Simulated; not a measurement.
Run report: GaP, geometry relaxation

- system: GaP (F-43m, 2 atoms in the cell)
- method: DFT, PBE, PAW with the program's default frozen-core files, scalar-relativistic, no spin polarisation

The structure was built on a prototype by a generator; it need not be a known phase. Its volume is 1.20 times that of the source entry. It belongs to a series of runs on one base structure; here: zincblende relaxed under pressure, PAW files. Figures and captions count atoms from 1; the log counts them from 0 in places.

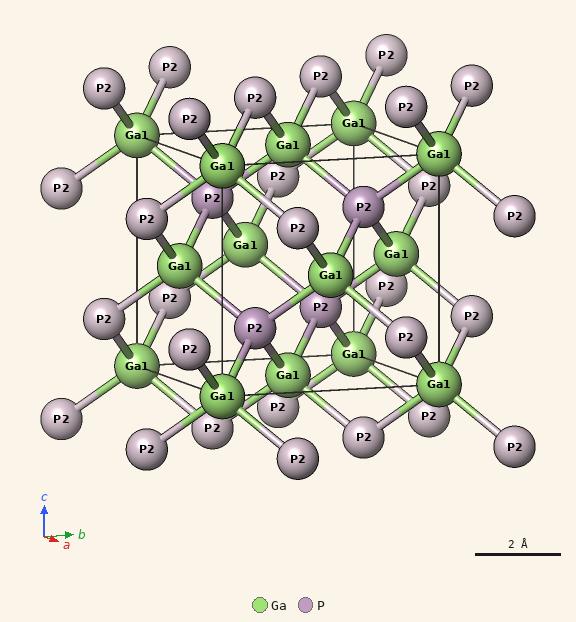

The starting structure (ball-and-stick view of the cell 4 times as large as that of the calculation, set on its symmetry axes, seen slightly off an axis; neighbours outside the cell are drawn fainter; atoms are numbered from 1 in the order of the input).

## Input file
```yaml
crystal:
  lattice:
    - [0.0, 2.7420165226, 2.7420165226]
    - [2.7420165226, 0.0, 2.7420165226]
    - [2.7420165226, 2.7420165226, 0.0]
  atoms:
    - { symbol: Ga, position: [0.0, 0.0, 0.0] }
    - { symbol: P, position: [0.25, 0.25, 0.25] }
kpoints:
  mp_grid: { grid: [12, 12, 12] }
scf:
  occupations: { method: fermi_dirac, width: 0.1 }
hamiltonian:
  xc: pbe
  pseudopotentials: { kind: paw }
output:
  forces: true
  stress: true
  eigenvalues: true
  write_density: true
  write_potential: true
  elf: true
  volumetric_format: npy
relax:
  f_tol: 0.005
  max_steps: 40
  cell: { p_target: -0.028, stress_tol: 0.03 }
```

Run as:
```bash
dft run input.yaml --threads 1 --pin off --max-ram 3584MiB --backend cpu --events-out ev --progress --plain --runs-dir out
```

## The program's output
```
Engine: dft, x86_64-unknown-linux-gnu
Pseudopotentials: kind: paw
Pseudopotential: Ga, paw, valence charge 13, recommended cutoff 420 eV (normal), Ga.paw
Pseudopotential: P, paw, valence charge 5, recommended cutoff 420 eV (normal), P.paw
Functional definition: PBE
  parameter kappa = 0.804
  parameter beta = 0.06672455060314922
  exchange = pbe_x(kappa = kappa, mu = beta*pi^2/3)
  correlation = pbe_c(beta = beta)
Crystal: 2 atoms, lattice volume = 41.233 Å³
Basis set: ecut = 420 eV, 821 PW (Γ), exchange–correlation on 54×54×54 points (8 copies of the dense FFT grid, shifted against one another)
Bands: 13, of which v1, the nominal top of the filled ones, is band 9 counted from 1 (8 counted from 0)
Symmetry: 24 space group operations
Space group: F-43m (ITA 216), of the structure as read, at distance tolerance 3.5e-5 Å
k-points: 72 of 1728 (time reversal used)
Non-local potential: Ga, projectors of the file, l = 0: 2, l = 1: 2, l = 2: 3, l = 3: 1
Non-local potential: P, projectors of the file, l = 0: 2, l = 1: 2, l = 2: 2
PAW form: soft (Blöchl's): semilocal exchange-correlation on the pseudo side does not see the compensation charge
PAW one-centre angular grid: Ga, 590 points (default); XC on 64 Gauss nodes
PAW one-centre angular grid: P, 110 points (default); XC on 64 Gauss nodes
Initial density: superposition of atomic densities (neutral atoms: chi_scale 0, normalization atom), corrected by the library's trained network
Initial wavefunctions: pseudopotential atomic-orbital guess
Functional: x = pbe(κ = 0.804, μ = 0.2195149727645171), c = pbe(β = 0.06672455060314922)
SCF iter   1: F=—  HF=-4539.559291 eV  |F-HF|=—  |Δ(HF+E_count)|=         —  Δρ=1.61e-3  dr2=1.53e-3  ethr=1.77e-3  ⟨swp⟩=6.1  Hψ=5958  notcnv=0
preconditioner: auto → none  [insulator: Δε(μ)=1.609 eV  Ē_g=15.432 eV  σ=0.100 eV  W_gap=1.00  n_scr=14 (ndim 8)  ℏωp=24.5 eV  f_vac=0.015  D(μ)=0.00/eV (n_scr^D=0)  ε∞_Penn≈3.5]
SCF iter   2: F=—  HF=-4539.558432 eV  |F-HF|=—  |Δ(HF+E_count)|=   8.59e-4  Δρ=1.24e-3  dr2=4.52e-4  ethr=8.48e-6  ⟨swp⟩=2.2  Hψ=2225  notcnv=0
SCF iter   3: F=—  HF=-4539.558253 eV  |F-HF|=—  |Δ(HF+E_count)|=   1.79e-4  Δρ=3.81e-4  dr2=5.31e-5  ethr=2.51e-6  ⟨swp⟩=2.0  Hψ=1549  notcnv=0
SCF iter   4: F=—  HF=-4539.558298 eV  |F-HF|=—  |Δ(HF+E_count)|=   4.58e-5  Δρ=1.07e-4  dr2=3.66e-6  ethr=2.95e-7  ⟨swp⟩=3.0  Hψ=1654  notcnv=0
SCF iter   5: F=—  HF=-4539.558302 eV  |F-HF|=—  |Δ(HF+E_count)|=   3.17e-6  Δρ=3.08e-5  dr2=3.59e-7  ethr=2.03e-8  ⟨swp⟩=2.0  Hψ=1600  notcnv=0
SCF iter   6: F=-4539.558302 eV  HF=-4539.558302 eV  |F-HF|=1.92e-8  |Δ(HF+E_count)|=   3.98e-7  Δρ=9.70e-6  dr2=2.31e-8  ethr=5.56e-10  ⟨swp⟩=11.0  Hψ=7201  notcnv=0
SCF 1 converged in 6 iterations: F = -4539.558302 eV  dr2 = 2.31e-8
  greatest PAW one-centre occupation: 0.994 electrons in one spin orbital (limit 2), on the Ga atom at site 0 (counted from 0), in its partial waves of l = 2
relax step   1: F+E_penalty+E_count = -4539.55830201 eV  Δ(F+E_penalty+E_count) = +0.000e0 eV  max|allowed force component| = 2.776e-16 eV/Å  Δτ_max = 0.0000 Å  P = +0.955 GPa  Ω = 41.233 Å³  (6 SCF iters, dr2 threshold 1.00e-7 eV, accepted)
Crystal: 2 atoms, lattice volume = 41.591 Å³
Basis set: ecut = 420 eV, 869 PW (Γ), exchange–correlation on 54×54×54 points (8 copies of the dense FFT grid, shifted against one another)
Initial density: handed on by an earlier stage of this run
Initial wavefunctions: those handed on with the density
iter 1 solved again at ethr=5.79e-7 eV; its pass at ethr=3.10e-3 eV (dr2=1.04e-4 eV) is discarded
SCF iter   1: F=—  HF=-4539.559592 eV  |F-HF|=—  |Δ(HF+E_count)|=         —  Δρ=4.25e-4  dr2=1.09e-4  ethr=5.79e-7  ⟨swp⟩=2.5  Hψ=6226  notcnv=0
preconditioner: auto → none  [insulator: Δε(μ)=1.590 eV  Ē_g=15.390 eV  σ=0.100 eV  W_gap=1.00  n_scr=14 (ndim 8)  ℏωp=24.4 eV  f_vac=0.011  D(μ)=0.00/eV (n_scr^D=0)  ε∞_Penn≈3.5]
SCF iter   2: F=—  HF=-4539.559573 eV  |F-HF|=—  |Δ(HF+E_count)|=   1.89e-5  Δρ=1.72e-4  dr2=1.27e-5  ethr=5.79e-7  ⟨swp⟩=2.0  Hψ=1196  notcnv=0
SCF iter   3: F=—  HF=-4539.559575 eV  |F-HF|=—  |Δ(HF+E_count)|=   1.65e-6  Δρ=6.83e-5  dr2=1.88e-6  ethr=7.08e-8  ⟨swp⟩=2.9  Hψ=1654  notcnv=0
SCF iter   4: F=-4539.559575 eV  HF=-4539.559575 eV  |F-HF|=1.02e-7  |Δ(HF+E_count)|=   2.89e-7  Δρ=1.78e-5  dr2=8.59e-8  ethr=1.11e-9  ⟨swp⟩=10.0  Hψ=8239  notcnv=0
SCF 2 converged in 4 iterations: F = -4539.559575 eV  dr2 = 8.59e-8
relax step   2: F+E_penalty+E_count = -4539.55957471 eV  Δ(F+E_penalty+E_count) = -1.273e-3 eV  max|allowed force component| = 9.252e-17 eV/Å  Δτ_max = 0.0000 Å  P = +0.267 GPa  Ω = 41.591 Å³  energy of the carried Pulay correction = -8.827e-5 eV  (4 SCF iters, dr2 threshold 2.00e-7 eV, accepted)
Crystal: 2 atoms, lattice volume = 41.746 Å³
iter 1 solved again at ethr=1.08e-7 eV; its pass at ethr=3.10e-3 eV (dr2=1.94e-5 eV) is discarded
SCF iter   1: F=—  HF=-4539.559658 eV  |F-HF|=—  |Δ(HF+E_count)|=         —  Δρ=1.83e-4  dr2=2.03e-5  ethr=1.08e-7  ⟨swp⟩=2.5  Hψ=6206  notcnv=0
preconditioner: auto → none  [insulator: Δε(μ)=1.576 eV  Ē_g=15.373 eV  σ=0.100 eV  W_gap=1.00  n_scr=14 (ndim 8)  ℏωp=24.4 eV  f_vac=0.011  D(μ)=0.00/eV (n_scr^D=0)  ε∞_Penn≈3.5]
SCF iter   2: F=—  HF=-4539.559655 eV  |F-HF|=—  |Δ(HF+E_count)|=   3.14e-6  Δρ=7.72e-5  dr2=2.48e-6  ethr=1.08e-7  ⟨swp⟩=2.0  Hψ=1188  notcnv=0
SCF iter   3: F=—  HF=-4539.559656 eV  |F-HF|=—  |Δ(HF+E_count)|=   5.29e-7  Δρ=2.62e-5  dr2=3.04e-7  ethr=1.38e-8  ⟨swp⟩=2.8  Hψ=1335  notcnv=0
SCF iter   4: F=-4539.559656 eV  HF=-4539.559656 eV  |F-HF|=2.59e-8  |Δ(HF+E_count)|=   9.99e-8  Δρ=7.81e-6  dr2=1.72e-8  ethr=1.11e-9  ⟨swp⟩=10.7  Hψ=7311  notcnv=0
SCF 3 converged in 4 iterations: F = -4539.559656 eV  dr2 = 1.72e-8
relax step   3: F+E_penalty+E_count = -4539.55965577 eV  Δ(F+E_penalty+E_count) = -8.107e-5 eV  max|allowed force component| = 6.014e-17 eV/Å  Δτ_max = 0.0000 Å  P = -0.021 GPa  Ω = 41.746 Å³  energy of the carried Pulay correction = -1.263e-4 eV  (4 SCF iters, dr2 threshold 2.00e-7 eV, accepted)
Initial wavefunctions: pseudopotential atomic-orbital guess (no wavefunctions were taken with the density)
iter 1 solved again at ethr=1.09e-6 eV; its pass at ethr=3.10e-3 eV (dr2=1.97e-4 eV) is discarded
SCF iter   1: F=—  HF=-4539.559386 eV  |F-HF|=—  |Δ(HF+E_count)|=         —  Δρ=2.07e-4  dr2=3.92e-7  ethr=1.09e-6  ⟨swp⟩=3.0  Hψ=8169  notcnv=0
eigensolver tolerance schedule: the retry pair's looser diagonalisation over-reported the residual by 500.45 of it (diagonalisation noise at 0.21 of the residual, at the tolerance the schedule requests for it); recorded, not acted on — ethr = c·dr2/N_el stays at c = 1.0e-1
SCF iter   2: F=—  HF=-4539.559684 eV  |F-HF|=—  |Δ(HF+E_count)|=   2.98e-4  Δρ=1.04e-4  dr2=1.39e-7  ethr=2.18e-9  ⟨swp⟩=2.3  Hψ=1698  notcnv=0
SCF iter   3: F=—  HF=-4539.559770 eV  |F-HF|=—  |Δ(HF+E_count)|=   8.60e-5  Δρ=3.57e-5  dr2=2.22e-8  ethr=7.72e-10  ⟨swp⟩=2.0  Hψ=1641  notcnv=0
SCF iter   4: F=—  HF=-4539.559781 eV  |F-HF|=—  |Δ(HF+E_count)|=   1.13e-5  Δρ=1.46e-6  dr2=1.16e-10  ethr=1.24e-10  ⟨swp⟩=2.0  Hψ=1596  notcnv=0
SCF iter   5: F=—  HF=-4539.559781 eV  |F-HF|=—  |Δ(HF+E_count)|=   1.61e-8  Δρ=1.71e-7  dr2=1.31e-11  ethr=1.00e-12  ⟨swp⟩=2.1  Hψ=1595  notcnv=0
SCF iter   6: F=-4539.559781 eV  HF=-4539.559781 eV  |F-HF|=2.00e-11  |Δ(HF+E_count)|=  2.82e-11  Δρ=7.74e-8  dr2=1.36e-12  ethr=1.00e-12  ⟨swp⟩=6.8  Hψ=4483  notcnv=0
SCF 4 converged in 6 iterations: F = -4539.559781 eV  dr2 = 1.36e-12
relax step   4: F+E_penalty+E_count = -4539.55978106 eV  Δ(F+E_penalty+E_count) = -1.253e-4 eV  max|allowed force component| = 9.368e-17 eV/Å  Δτ_max = 0.0000 Å  P = -0.020 GPa  Ω = 41.746 Å³  stress off target by 8.31e-3 GPa  SCF on the basis re-selected at this cell (its energy is not comparable with the rows above)  (6 SCF iters)
```

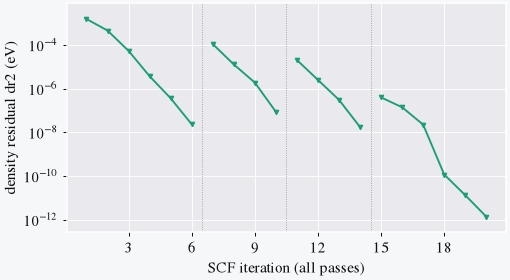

Convergence of the self-consistent field: density residual dr2 against the SCF iteration. The dotted lines part the SCF passes of the relaxation: geometry steps, rejected trials and re-solves on a re-selected basis. The passes take 6, 4, 4 and 6 iterations.

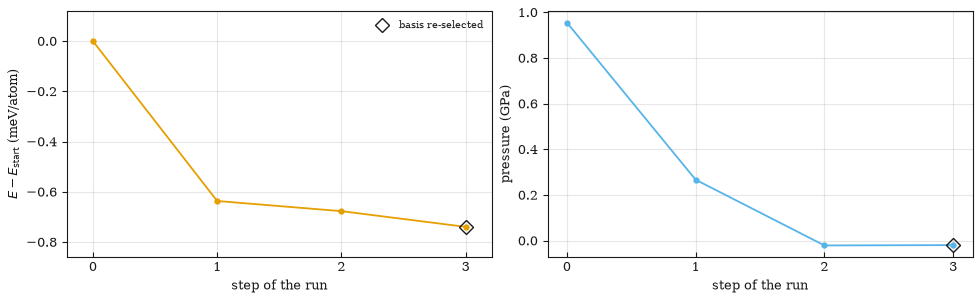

Progress of the relaxation, step by step (the first geometry is step 0 here and step 1 in the log). Over 2 geometry steps the energy falls by 0.7 meV per atom. All forces vanish by symmetry, so only the cell relaxes. Pressure: 0.96 GPa at the start and −0.02 GPa at the end. No atom moves by more than 0.005 Å relative to the cell. The volume changes by +1.2 %, with a = b = c 5.484 → 5.507 Å (+0.4 %). Among the contacts that change: Ga1–P2 2.375 → 2.384 Å. The space group stays F-43m (No. 216). A last SCF at the same geometry on a re-selected plane-wave basis shifts the energy by −0.1 meV per atom. (Atoms are counted from 1 in the order of the input.)

```
basis re-selected at this cell: Δ(F+E_penalty+E_count) = -1.253e-4 eV, ΔP = +0.001 GPa vs the last step (what re-selecting the basis moved, of the pressure what is left beyond the Pulay correction that the steps carried, after the strain that the cell walked since its last selection, with what the two solves' SCF thresholds leave and, on support functions, any second-order correction that the steps lacked; it is no measure of the basis error at this ecutwfc). This SCF's stress stands 8.31e-3 GPa from its target on what of the cell is left free (relax.cell.stress_tol is 3.00e-2 GPa) and its largest allowed force component is 9.37e-17 eV/Å (relax.f_tol is 5.00e-3 eV/Å): within both
SCF converged after 6 iterations
Free energy (F): -4539.559781 eV
Harris-Foulkes:  -4539.559781 eV  (|F-HF|=2.00e-11)
Internal energy: -4539.559766 eV  (E = F + TS)
E sigma→0 (E₀):  -4539.559774 eV
Entropy (-TS):   -0.000015 eV (-0.007 meV/atom)
Fermi energy:    7.481223 eV
--- Per-component energies (eV) ---
  E_band       = -63.841639
  E_kinetic    = 185.352652
  E_local      = -2221.001416  (includes V_loc(G=0)·N_el)
  E_nonlocal   = 458.818044
  E_hartree    = 1025.361937
  E_xc         = -130.299766
  E_vxc        = -118.394211  (∫ρ·V_xc dr)
  E_paw        = -2558.542937  (= ΣΔE_a)
  E_vpaw       = -419.340494  (= ΣTr[D̂ρ^β])
  E_aug_tail   = -0.000085  (compensation charges beyond the density's cutoff)
  E_ewald      = -1299.248196
  E_smearing   = -0.000015  (= −TS)
  E_closure    = 0.000000  (closes the sum)
  Σ components = -4539.559781   (vs F -4539.559781, Δ=0.00e0)
--- Forces (eV/Å), atoms counted from 1 ---
  atom   1  Ga     0.00000000    -0.00000000    -0.00000000
  atom   2  P      0.00000000     0.00000000     0.00000000
  max |Σ_I F_I| component: 5.32e-17 eV/Å
--- Stress (GPa, compression-positive) ---
       -0.019693      -0.000000       0.000000
       -0.000000      -0.019693       0.000000
        0.000000       0.000000      -0.019693
  P = ⅓ Tr σ = -0.0197 GPa (-0.197 kbar)
--- Band table (eV; the first three rows and the last of 72) ---
  k-point 0: bands = ["-7.7799", "-7.7799", "-7.7799", "-7.6893", "-7.6893", "-5.5631", "6.7014", "6.7014", "6.7014", "8.2773", "10.5945", "10.5945", "10.5945"]
  k-point 1: bands = ["-7.7854", "-7.7779", "-7.7779", "-7.6894", "-7.6894", "-5.4761", "5.7913", "6.5967", "6.5967", "8.8117", "10.7571", "10.7571", "10.7673"]
  k-point 2: bands = ["-7.7999", "-7.7727", "-7.7727", "-7.6892", "-7.6892", "-5.2213", "4.3376", "6.3481", "6.3481", "8.9785", "11.1228", "11.1228", "11.6206"]
  k-point 71: bands = ["-7.8689", "-7.7449", "-7.7255", "-7.7027", "-7.6813", "-2.6570", "0.2851", "3.2705", "3.4282", "11.3961", "11.4298", "12.7136", "12.8522"]
--- Relaxed structure (3 steps of the walk, 3 accepted, 1 SCFs on fresh bases) ---
  F+E_penalty+E_count = -4539.55978106 eV   max|allowed force component| = 9.368e-17 eV/Å   (the final SCF, on the basis selected at the relaxed cell)
  cell:  # Å, volume = 41.7460 Å³
    - [7.643058049343376e-35, 2.753350471834163, 2.753350471834163]
    - [2.753350471834163, 3.7705753043427365e-33, 2.753350471834163]
    - [2.753350471834163, 2.753350471834163, 2.8024546180925746e-33]
  atoms:
    - { symbol: Ga, position: [-8.99920814082605e-34, 8.530956660327784e-34, 8.179768049954085e-34] }
    - { symbol: P, position: [0.25, 0.25, 0.25] }
```

## File rho_z.tsv
```
# z_ang	rho[e/angstrom^3]
# format = dft-planar-average/11
# lattice	0.000000000	2.753350472	2.753350472
# lattice	2.753350472	0.000000000	2.753350472
# lattice	2.753350472	2.753350472	0.000000000
# sites	2
# site	31	0.000000000	-0.000000000	-0.000000000
# site	15	1.376675236	1.376675236	1.376675236
0.000000	1.469883e0
0.144216	1.340440e0
0.288432	1.010944e0
0.432647	6.995536e-1
0.576863	5.048422e-1
0.721079	4.028214e-1
0.865295	3.450393e-1
1.009510	3.048623e-1
1.153726	2.745882e-1
1.297942	2.518441e-1
1.442158	2.334540e-1
1.586373	2.151865e-1
1.730589	1.940577e-1
1.874805	1.707491e-1
2.019021	1.479993e-1
2.163236	1.287288e-1
2.307452	1.147090e-1
2.451668	1.063430e-1
2.595884	1.042075e-1
2.740099	1.092972e-1
2.884315	1.239429e-1
3.028531	1.528351e-1
3.172747	2.076763e-1
3.316963	3.192334e-1
3.461178	5.391403e-1
3.605394	8.922398e-1
3.749610	1.277226e0
```

## File v_z.tsv
```
# z_ang	v_es[eV]	v_tot[eV]
# format = dft-planar-average/11
# xc	pbe
# density_cutoff_ev	1680
# datasets	Ga=:simpson_from_first_knot:soft	P=:simpson_from_first_knot:soft
# lattice	0.000000000	2.753350472	2.753350472
# lattice	2.753350472	0.000000000	2.753350472
# lattice	2.753350472	2.753350472	0.000000000
# sites	2
# site	31	0.000000000	-0.000000000	-0.000000000
# site	15	1.376675236	1.376675236	1.376675236
0.000000	1.303954e0	-9.936244e0
0.144216	2.154610e-1	-1.131830e1
0.288432	-1.032361e0	-1.272510e1
0.432647	-2.219662e0	-1.395512e1
0.576863	-3.085153e0	-1.476603e1
0.721079	-3.433092e0	-1.496374e1
0.865295	-3.183145e0	-1.446796e1
1.009510	-2.395073e0	-1.333891e1
1.153726	-1.221896e0	-1.172549e1
1.297942	2.203044e-1	-9.771658e0
1.442158	1.927409e0	-7.542029e0
1.586373	3.820805e0	-5.152864e0
1.730589	5.676371e0	-2.823179e0
1.874805	7.234994e0	-8.024127e-1
2.019021	8.329702e0	7.183303e-1
2.163236	8.971459e0	1.714764e0
2.307452	9.275611e0	2.279116e0
2.451668	9.298712e0	2.437444e0
2.595884	9.051456e0	2.193782e0
2.740099	8.499274e0	1.539432e0
2.884315	7.623553e0	4.307759e-1
3.028531	6.563838e0	-1.054136e0
3.172747	5.504824e0	-2.720963e0
3.316963	4.547545e0	-4.380939e0
3.461178	3.698897e0	-5.930901e0
3.605394	2.924732e0	-7.343386e0
3.749610	2.169368e0	-8.643243e0
```

## Trajectory as extended XYZ (Å, eV, eV/Å), 4 frames, from step=1 to step=4
```
2
Lattice="0.0000 2.7420 2.7420 2.7420 0.0000 2.7420 2.7420 2.7420 0.0000" Properties=species:S:1:pos:R:3:forces:R:3 step=1 energy=-4539.55830 pressure_GPa=0.96
Ga    0.0000    0.0000    0.0000    0.0000   0.0000   0.0000
P     1.3710    1.3710    1.3710    0.0000   0.0000   0.0000
2
Lattice="0.0000 2.7499 2.7499 2.7499 0.0000 2.7499 2.7499 2.7499 0.0000" Properties=species:S:1:pos:R:3:forces:R:3 step=2 energy=-4539.55958 pressure_GPa=0.27
Ga    0.0000    0.0000    0.0000    0.0000   0.0000   0.0000
P     1.3750    1.3750    1.3750    0.0000   0.0000   0.0000
2
Lattice="0.0000 2.7534 2.7534 2.7534 0.0000 2.7534 2.7534 2.7534 0.0000" Properties=species:S:1:pos:R:3:forces:R:3 step=3 energy=-4539.55966 pressure_GPa=-0.02
Ga    0.0000    0.0000    0.0000    0.0000   0.0000   0.0000
P     1.3767    1.3767    1.3767    0.0000   0.0000   0.0000
2
Lattice="0.0000 2.7534 2.7534 2.7534 0.0000 2.7534 2.7534 2.7534 0.0000" Properties=species:S:1:pos:R:3:forces:R:3 step=4 energy=-4539.55978 pressure_GPa=-0.02
Ga    0.0000    0.0000    0.0000    0.0000   0.0000   0.0000
P     1.3767    1.3767    1.3767    0.0000   0.0000   0.0000
```

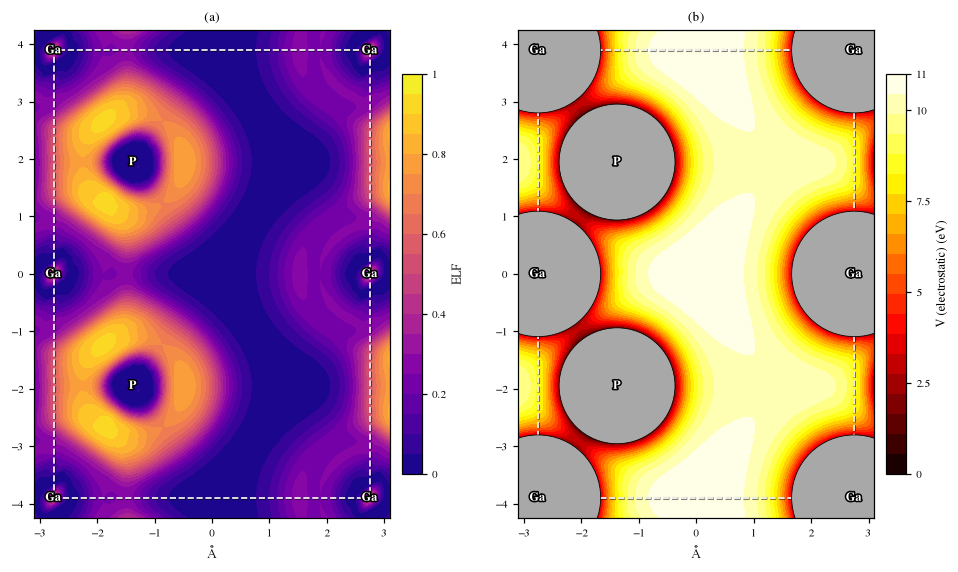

(a) ELF; (b) electrostatic potential energy of an electron on the (110) plane of the conventional cell. Grey discs, where drawn, cover atomic cores. Ga–P (2.38 Å): the ELF is about 0.75 at the midpoint. The strong features right at Ga lie inside the PAW spheres (semicore, d or f shells) and say nothing about bonding. Outside the cores the potential energy rises away from the atoms and is highest about 2.4 Å from the nearest atoms; outside the discs it spans about 10 eV, and its zero is arbitrary. The fields are those of the smooth PAW valence density.

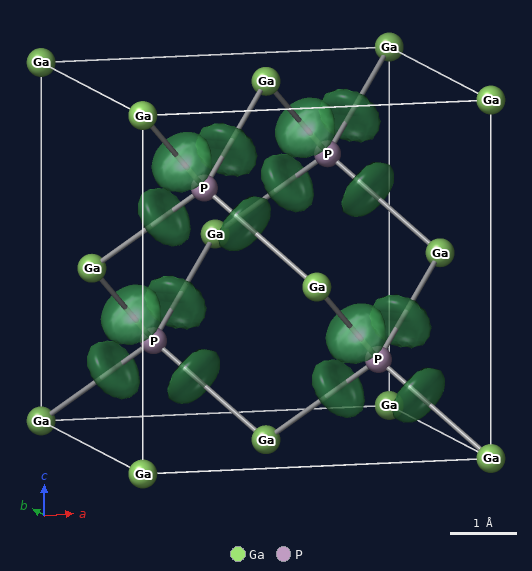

Isosurface of the ELF at 0.85 (green), seen slightly off an axis. Core shells and regions of very low density are left out. Sticks mark near contacts. The outline is the cell set on symmetry axes. Profiles from the grid: Ga–P (2.38 Å): the ELF is about 0.75 at the midpoint.

## Results in brief

- outcome: converged
- space group (tolerance 0.01 Å): F-43m (216)
- electrons treated: 18
- free energy: −4539.5598 eV
- Fermi energy: 7.481 eV
- pressure: −0.02 GPa
- final volume: 41.75 Å³
- largest force (length of the vector) at the end: under 0.001 eV/Å
- final cell: a = 3.894 Å, b = 3.894 Å, c = 3.894 Å, α = 60.00°, β = 60.00°, γ = 60.00°
- hardware: 1 thread of Intel Xeon (Sapphire Rapids), 64 GiB of memory available, shared host
- wall time: 21 s
- peak memory: 0.42 GiB
